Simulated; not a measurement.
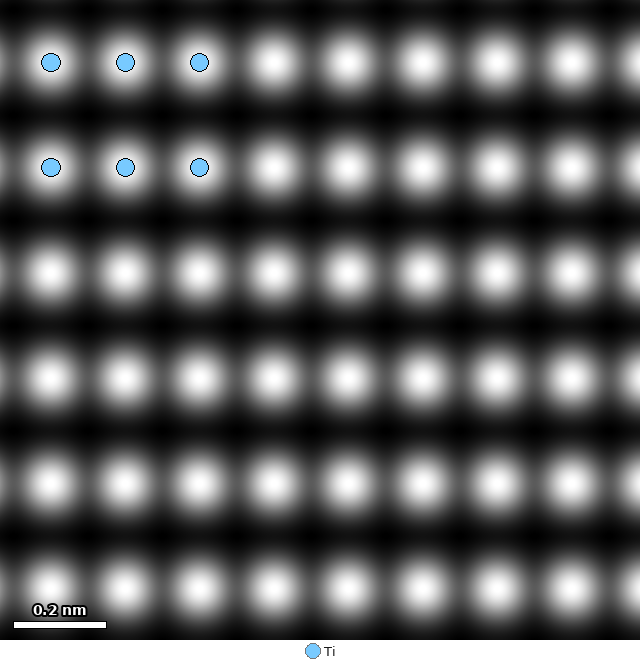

Dark-field STEM-like image of Ti (Im-3m, No. 229) along [110]. Simulated incoherent Z contrast: every atom adds Z^1.8 spread by a probe of 0.90 Å full width; channelling and multiple scattering are left out. The display is stretched by a gamma of 0.65; percentages refer to the linear signal. Model: the input geometry of a calculation; the starting structure was generated, so it need not be a known form of this composition.

Coloured dots in one corner mark the columns of the model.

**Describe what the image shows.**

The columns repeat on a rectangular net of 1.63 × 2.30 Å (plane group p2mm). All columns are alike (Ti). The shortest distance between visible columns is 1.63 Å in projection. Along the beam the structure repeats every 4.60 Å (by the cell; the image doesn't show it).

Timing: the PBE single point with spin-orbit coupling behind this took 15 s of wall time on 4 threads (processor not recorded). The program was a development build.
